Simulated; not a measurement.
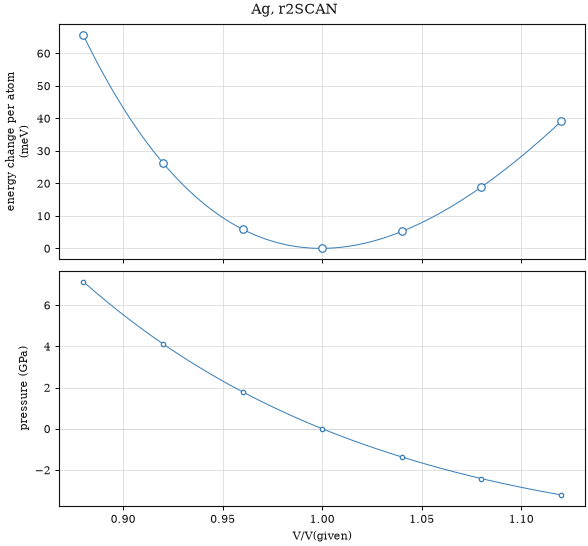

Plotted: energy change per atom and pressure against V/V(given) for Ag, space group Fd-3m (No. 227).

The given structure:
```
Ag
1.0
     0.00000    3.04733    3.04733
     3.04733    0.00000    3.04733
     3.04733    3.04733    0.00000
Ag
2
Direct
  0.12500 0.12500 0.12500
  0.87500 0.87500 0.87500
```

How it was computed, with an electronic-structure code: plane-wave DFT, scalar-relativistic PAW made under PBE with cores redone for the functional, no dispersion; the given relaxed cell is scaled uniformly, energy at zero smearing counts from the unscaled cell, pressure at the given Fermi-Dirac smearing is positive in compression. Level: r2SCAN, no spin polarisation.

wave cutoff 500 eV; smearing width 0.1 eV; k mesh 10×10×10.

V(given) is 28.30 Å³/atom.

> How stiff is the solid, and where is its volume at rest?

A third-order Birch–Murnaghan fit gives V0 = 28.28 Å³/atom, B0 = 39.2 GPa and B′ = 5.7.

> Read off the course of the pressure.

It falls from 7.14 GPa at V/V(given) 0.88 to −3.21 GPa at 1.12, and changes sign near 1.00.

Time and hardware: 7 timed runs behind this (r2SCAN equation of state; inputs of 2 atoms) took 9.6 to 14 s of wall time each (median 12 s), on one thread of Intel Xeon Platinum 8259CL (Skylake/Cascade Lake). The hosts were shared, and the program was a development build.
